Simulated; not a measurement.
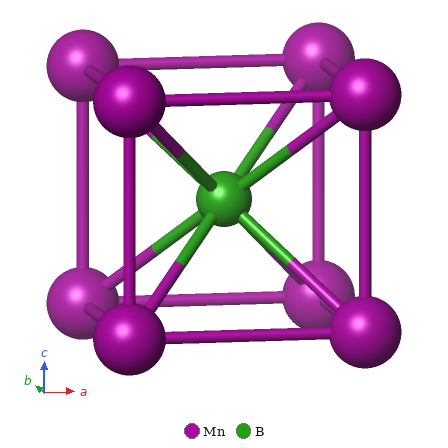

System: MnB, space group Pm-3m (No. 221) (cell built by us, not taken from a database). The picture shows the cell.

Starting cell:
```yaml
crystal:
  lattice:
    - [2.52823, 0.00000, 0.00000]
    - [0.00000, 2.52823, 0.00000]
    - [0.00000, 0.00000, 2.52823]
  atoms:
    - { symbol: Mn, position: [0.00000, 0.00000, 0.00000] }
    - { symbol: B, position: [0.50000, 0.50000, 0.50000] }
```

Method: several magnetic starts of one crystal ranked with cell and atoms relaxed in each order, signs over the magnetic atoms (u up, d down), a propagation vector with a half doubling the cell with reversed moments; plane-wave DFT of a periodic cell. Level: PBE.

cell charge 0 e; exact exchange fraction 0; dispersion correction none; potentials PAW default; wave cutoff 420 eV; k mesh 16x16x16; occupation rule Gaussian; occupation width 0.1 eV.

The k mesh is that of the cell as given; doubled cells use half as many points along the doubled vectors; key: 1 = non-magnetic; 2 = ferromagnetic; 3 = antiferromagnetic doubled q=(0 1/2 1/2).

Describe the result: the energy above the lowest of each magnetic start.

Among these starts the lowest is no. 2; the next, no. 3, is 15.0 meV/atom higher. In rising order: no. 2 (0.0), no. 3 (15.0), no. 1 (21.0), in meV/atom. The largest site moment, in μB, is 0.000 for no. 1, 0.999 for no. 2 and 0.791 for no. 3. The final order is non-magnetic for no. 1, ferromagnetic for no. 2 and antiferromagnetic for no. 3.

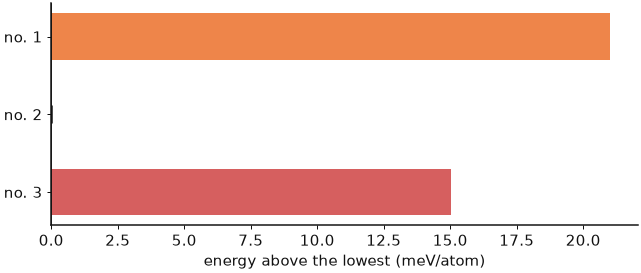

Run times: 3 timed runs behind this (PBE cell relaxation; inputs of 2 to 4 atoms) took 24 s to 2.8 min of wall time each, on one thread of Intel Xeon at 2.5 GHz (Skylake/Cascade Lake). Launch command: `dft run input.yaml --threads 1 --pin off --max-ram 2560MiB --backend cpu --events-out ev --progress --plain --runs-dir out`. The hosts were shared, and the program was a development build.
